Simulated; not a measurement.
System: Co, space group Fm-3m (No. 225).

Structure:
```xyz
1
Lattice="0.0000 1.7388 1.7388 1.7388 0.0000 1.7388 1.7388 1.7388 0.0000" Properties=species:S:1:pos:R:3 pbc="T T T"
Co    0.0000    0.0000    0.0000
```

Input of one of the runs behind the figure:
```
crystal:
  lattice:
    - [0.0, 1.7153163255, 1.7153163255]
    - [1.7153163255, 0.0, 1.7153163255]
    - [1.7153163255, 1.7153163255, 0.0]
  atoms:
    - { symbol: Co, position: [0.0, 0.0, 0.0] }
hamiltonian:
  xc: revpbe
  pseudopotentials:
    kind: paw
    paw:
      Co: "pseudopotentials/Co.paw"
basis:
  ecutwfc: 420
  fft_grid_basis: typed
kpoints:
  mp_grid: { grid: [17, 17, 17], shift: [0, 0, 0] }
magnetization:
  spin_polarized: false
scf:
  occupations: { method: fermi_dirac, width: 0.1 }
  lower_state_search: "off"
output:
  stress: true
```

Computed with an electronic-structure code: plane-wave DFT, scalar-relativistic PAW made under PBE with cores redone for the functional, no dispersion; the given relaxed cell is scaled uniformly, energy at zero smearing counts from the unscaled cell, pressure at the given Fermi-Dirac smearing is positive in compression. Level: revPBE, no spin polarisation.

```tsv
setting	value
wave cutoff	420 eV
smearing width	0.1 eV
k mesh	17×17×17
```

V(given) is 10.51 Å³/atom.

Describe the result: the energy change per atom and pressure against V/V(given). The V/V(given) takes the values 0.88, 0.92, 0.96, 1.00, 1.04, 1.08, 1.12.

A third-order Birch–Murnaghan fit gives V0 = 10.48 Å³/atom, B0 = 241 GPa and B′ = 4.8. The energy change per atom is 137 meV at V/V(given) 0.88 and 97 meV at 1.12; the lowest computed point is at V/V(given) 1.00 (0 meV), and no other minimum shows. The pressure falls from 41.19 GPa at V/V(given) 0.88 to −20.44 GPa at 1.12, and changes sign near 1.00.

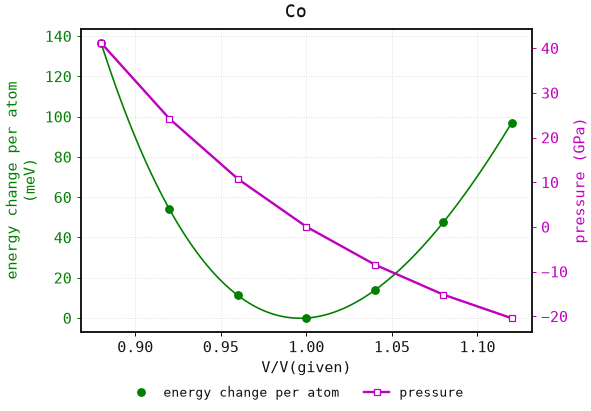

Note: held non-magnetic: a magnetic state may lie lower.

Timing: 7 timed runs behind this (revPBE equation of state) took 1 to 1.6 s of wall time each (median 1.1 s), on 2 threads of Intel Xeon Platinum 8488C (Sapphire Rapids). The hosts were shared, so the times are rough. The program was a development build.
